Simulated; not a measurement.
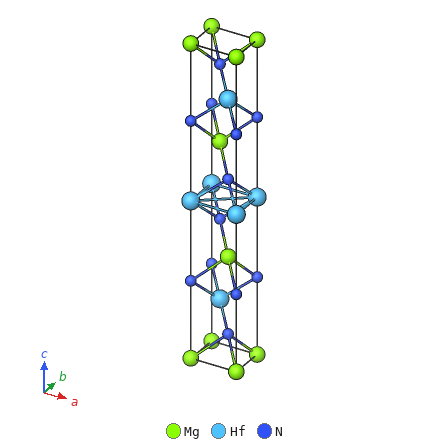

System: HfMgN₂, space group R-3m (No. 166) (cell built by us, not taken from a database). The picture shows the conventional cell.

Input file:
```
crystal:
  lattice:
    - [1.5725570155, 0.9079162162, 5.0464766941]
    - [-1.5725570155, 0.9079162162, 5.0464766941]
    - [0.0, -1.8158324324, 5.0464766941]
  atoms:
    - { symbol: Mg, position: [0.0, 0.0, 0.0] }
    - { symbol: Hf, position: [0.5, 0.5, 0.5] }
    - { symbol: "N", position: [0.7540682494, 0.7540682494, 0.7540682494] }
    - { symbol: "N", position: [0.2459317506, 0.2459317506, 0.2459317506] }
basis:
  ecutwfc: 420
kpoints:
  mp_grid: { grid: [12, 12, 12] }
hamiltonian:
  xc: lda
scf:
  occupations: { method: fixed }
output:
  eigenvalues: true
phonons:
  method: dfpt
  dielectric: true
  rigid_motions: translations
  eigenvectors: true
```

Method: infrared-active and silent optical phonons at the zone centre of an insulator with atoms at rest in the given cell, intensity summed over the level, zero macroscopic field, imaginary frequencies are negative; PAW. Level: LDA, no spin polarisation.

wave cutoff 420 eV; k mesh 12×12×12; occupations fixed; pressure 0 GPa.

Describe the result: the infrared spectrum of the zone-centre phonons.

The strongest infrared line is at 318.4 cm⁻¹, followed by 354.0 (36 % of it) and 161.8 (18 % of it).

| frequency (cm⁻¹) | degeneracy | infrared ((D/Å)²/amu) |
| --- | --- | --- |
| 161.8 | 2 | 19.8 |
| 318.4 | 2 | 109 |
| 354.0 | 1 | 39.6 |
| 413.8 | 1 | 2.14 |
| 500.8 | 2 | 0 |
| 659.3 | 1 | 0 |

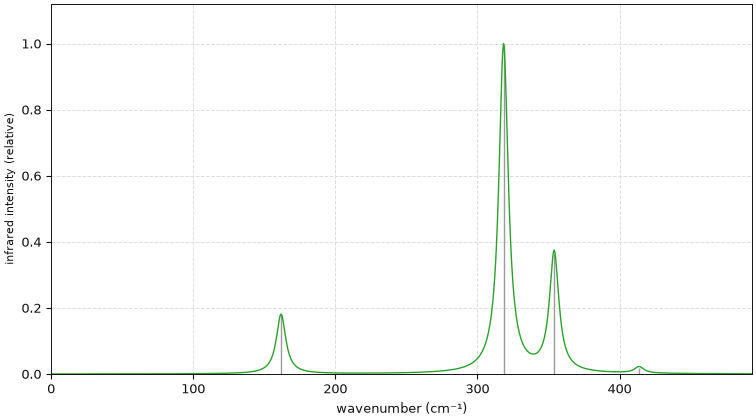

Lines are broadened by Lorentzians of 8 cm⁻¹ full width; the spectrum is scaled to its strongest line. These are zero-field (TO) frequencies; inactive modes don't show.

Run time: the LDA phonon run behind this needed 12 min (wall time) on one thread (processor not recorded). The program was a development build.
